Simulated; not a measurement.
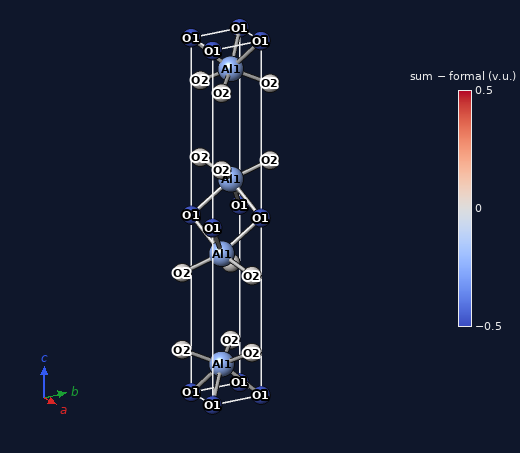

Atoms of Al2O3 in space group P6_3/mmc coloured by their computed bond-valence sum less the size of their formal valence (view slightly off an axis).

Bond valence s = exp((R0 − d)/b), R0 fitted to published crystal structures with b = 0.37 Å, summed over all anions within 5 Å; R0 in Å: Al3+–O 1.637.

The cell is taken from the end point of a relaxation with DFT PBE+D3(BJ), scalar-relativistic, plane waves, PAW; the starting structure was generated, so it need not be a known form of this composition.

```yaml
crystal:
  lattice:
    - [2.87094, 0.00000, 0.00000]
    - [-1.43547, 2.48630, 0.00000]
    - [0.00000, 0.00000, 14.49831]
  atoms:
    - { symbol: Al, position: [0.66667, 0.33333, 0.09437] }
    - { symbol: Al, position: [0.33333, 0.66667, 0.90563] }
    - { symbol: Al, position: [0.33333, 0.66667, 0.59437] }
    - { symbol: Al, position: [0.66667, 0.33333, 0.40563] }
    - { symbol: O, position: [0.00000, 0.00000, 0.00000] }
    - { symbol: O, position: [0.33333, 0.66667, 0.14158] }
    - { symbol: O, position: [0.66667, 0.33333, 0.85842] }
    - { symbol: O, position: [0.00000, 0.00000, 0.50000] }
    - { symbol: O, position: [0.66667, 0.33333, 0.64158] }
    - { symbol: O, position: [0.33333, 0.66667, 0.35842] }
```

Site labels: Al1 at 0.667, 0.333, 0.094; O1 at 0.000, 0.000, 0.000; O2 at 0.333, 0.667, 0.142.

Which site departs most from its formal valence?

O1, whose sum is 1.54 against 2: by this sum it is underbonded.

Give the sums of all sites.

```
site              x, y, z  formal valence  bond-valence sum  difference
 Al1  0.667, 0.333, 0.094              +3              2.78       -0.22
  O1  0.000, 0.000, 0.000              −2              1.54       -0.46
  O2  0.333, 0.667, 0.142              −2              2.01        0.01
```

Is the structure strained by this measure?

The global instability index (root mean square of the differences over all atoms) is 0.25 v.u.: above 0.2, which by the usual rule of thumb marks a strained structure, or a parameter that doesn't suit the bond. Cells relaxed with PBE tend to have slightly long bonds, which would lower such sums; a cell held at other lengths needn't follow.

The PBE+D3(BJ) cell relaxation behind this (10 atoms in its input) took 11 s (wall time) on one thread of AMD EPYC 9R45 (Zen 5), with a peak memory of 0.45 GiB. Launch command: `dft run input.yaml --threads 1 --pin off --max-ram 2048MiB --backend cpu --events-out ev --progress --plain --runs-dir out`. The host was shared with other jobs. The program was a development build.
